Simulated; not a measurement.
BeZn$_{11}$O$_{12}$

```cif
data_structure
_symmetry_space_group_name_H-M 'P 1'
_symmetry_Int_Tables_number 1
_cell_length_a 11.8451
_cell_length_b 9.6932
_cell_length_c 5.5787
_cell_angle_alpha 90.000
_cell_angle_beta 118.079
_cell_angle_gamma 90.000
_cell_volume 565.14
loop_
_atom_site_label
_atom_site_type_symbol
_atom_site_fract_x
_atom_site_fract_y
_atom_site_fract_z
_atom_site_occupancy
Be1 Be 0.25257 0.00000 0.92135 1
Be2 Be 0.75257 0.50000 0.92135 1
O1 O 0.20070 0.14427 0.01755 1
O2 O 0.70070 0.64427 0.01755 1
O3 O 0.18682 0.50003 0.01261 1
O4 O 0.68682 0.00003 0.01261 1
O5 O 0.20068 0.85574 0.01755 1
O6 O 0.70068 0.35574 0.01755 1
O7 O 0.18436 0.33132 0.50896 1
O8 O 0.68436 0.83132 0.50896 1
O9 O 0.18435 0.66872 0.50893 1
O10 O 0.68435 0.16872 0.50893 1
O11 O 0.19881 0.00001 0.57751 1
O12 O 0.69881 0.50001 0.57751 1
O13 O 0.41467 0.00002 0.08159 1
O14 O 0.91467 0.50002 0.08159 1
O15 O 0.44143 0.33585 0.10415 1
O16 O 0.94143 0.83585 0.10415 1
O17 O 0.44142 0.66414 0.10411 1
O18 O 0.94142 0.16414 0.10411 1
O19 O 0.44128 0.16913 0.61106 1
O20 O 0.94128 0.66913 0.61106 1
O21 O 0.43718 0.50001 0.60273 1
O22 O 0.93718 0.00001 0.60273 1
O23 O 0.44128 0.83090 0.61103 1
O24 O 0.94128 0.33090 0.61103 1
Zn1 Zn 0.00867 0.16291 0.83777 1
Zn2 Zn 0.50867 0.66291 0.83777 1
Zn3 Zn 0.49550 0.00001 0.83678 1
Zn4 Zn 0.99550 0.50001 0.83678 1
Zn5 Zn 0.00866 0.83711 0.83777 1
Zn6 Zn 0.50866 0.33711 0.83777 1
Zn7 Zn 0.49296 0.83651 0.32133 1
Zn8 Zn 0.99296 0.33651 0.32133 1
Zn9 Zn 0.49296 0.16350 0.32134 1
Zn10 Zn 0.99296 0.66350 0.32134 1
Zn11 Zn 0.00680 0.00001 0.34455 1
Zn12 Zn 0.50680 0.50001 0.34455 1
Zn13 Zn 0.24963 0.32765 0.91124 1
Zn14 Zn 0.74963 0.82765 0.91124 1
Zn15 Zn 0.24963 0.67239 0.91123 1
Zn16 Zn 0.74963 0.17239 0.91123 1
Zn17 Zn 0.25023 0.16052 0.41869 1
Zn18 Zn 0.75023 0.66052 0.41869 1
Zn19 Zn 0.24926 0.50002 0.41247 1
Zn20 Zn 0.74926 0.00002 0.41247 1
Zn21 Zn 0.25023 0.83952 0.41868 1
Zn22 Zn 0.75023 0.33952 0.41868 1
```

Space group Cm (the run itself found P1); a generated structure, not necessarily the stable one.

Method: DFT PBE, scalar-relativistic, plane waves, PAW.

In a PAW calculation such maps are meaningful between the atoms, not at the nuclei.

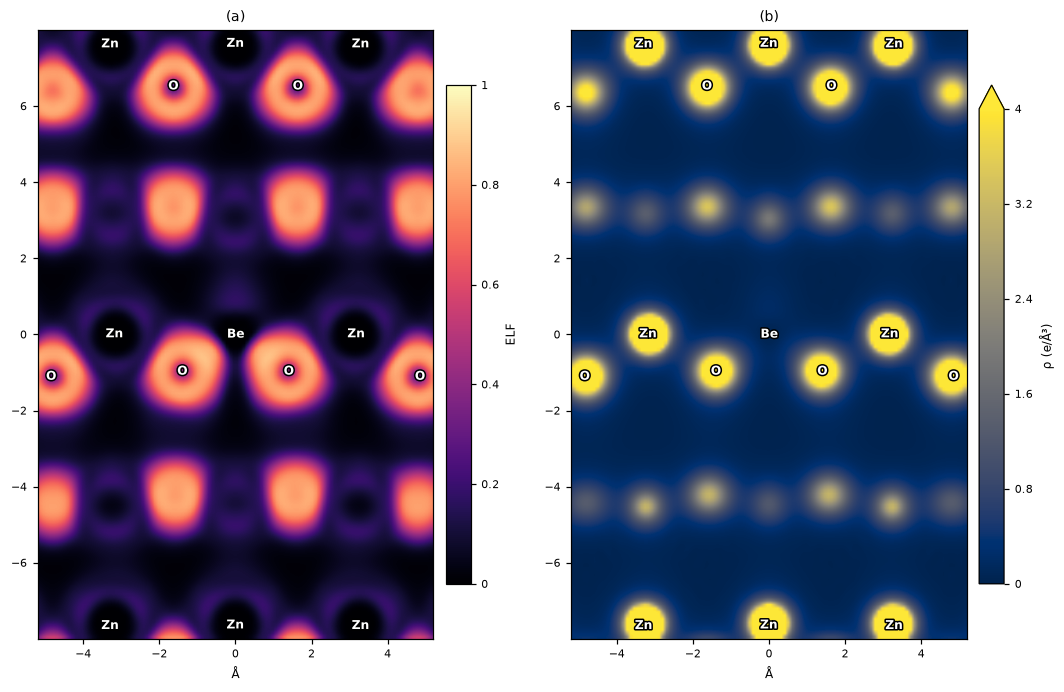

Figure 1. (a) ELF; (b) valence pseudo-density on the (101) plane of the conventional cell.

**What do the fields say about this system?**

Atoms in the plane: Be, O and Zn.
Atoms just off the plane (O, 0.4 Å away and Zn, 0.5 Å away) can leave unmarked features too.
Be–O (1.71 Å): ρ at the midpoint is about 0.8 e/Å³; the ELF peaks at about 0.90 in the valence shell of O, 0.7 Å from its nucleus, and is about 0.85 at the midpoint.
Zn–O (1.99 Å): the density is about 0.58 e/Å³ at the midpoint; the ELF peaks at about 0.85 in the valence shell of O, 0.6 Å from its nucleus, and is about 0.25 at the midpoint (no localised pair shows between them).
Zn–O (2.02 Å): ρ is about 0.55 e/Å³ halfway; the ELF peaks at about 0.85 in the valence shell of O, 0.6 Å from its nucleus, and is about 0.25 at the midpoint; no shared electron pair shows on this line.
Between the atoms the lowest density in this plane is 0.005 e/Å³.

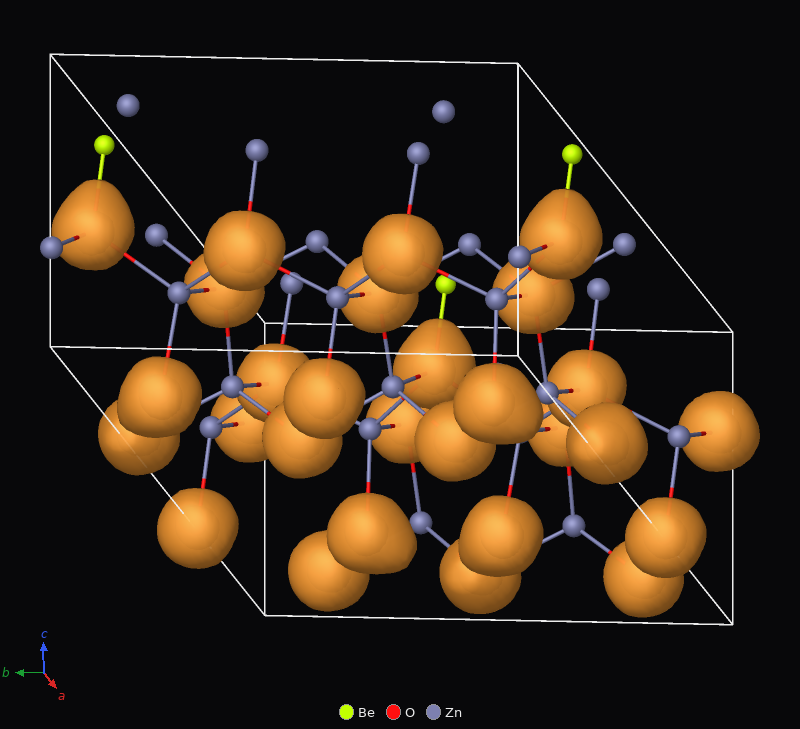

Figure 2. Isosurface of the electron localisation function at 0.75 (orange), seen at an oblique angle. Only the valence region is drawn (cores and ρ < 0.01 e/Å³ removed). Sticks mark near contacts.

**What do the ELF domains correspond to?**

The ELF exceeds this value in 24 regions wrapped around O (the valence shell of each), counted in one cell of 48 atoms. Any copies at cell faces, edges or corners count once. Along the contacts the grid gives the following. Be–O (1.69 Å): the ELF peaks at about 0.90 in the valence shell of O, 0.7 Å from its nucleus, and is about 0.85 at the midpoint. Zn–O (1.96 Å): the ELF peaks at about 0.85 in the valence shell of O, 0.6 Å from its nucleus, and is about 0.25 at the midpoint; no shared electron pair shows on this line.

**Does the calculation make it a metal, or give it a gap?**

It is gapped, with a Kohn–Sham gap of 1.0 eV at the computed k-points (the band edges may lie off the mesh, which would make the gap smaller).

Run time: the PBE single point behind this (24 atoms in its input) took 36 s of wall time on 4 threads of Arm Neoverse V2, with a peak memory of 1.3 GiB. The command was `dft run input.yaml --threads 4 --pin off --max-ram 9216MiB --backend cpu --events-out ev --progress --plain --runs-dir out`. The host was shared with other jobs. The program was a development build.
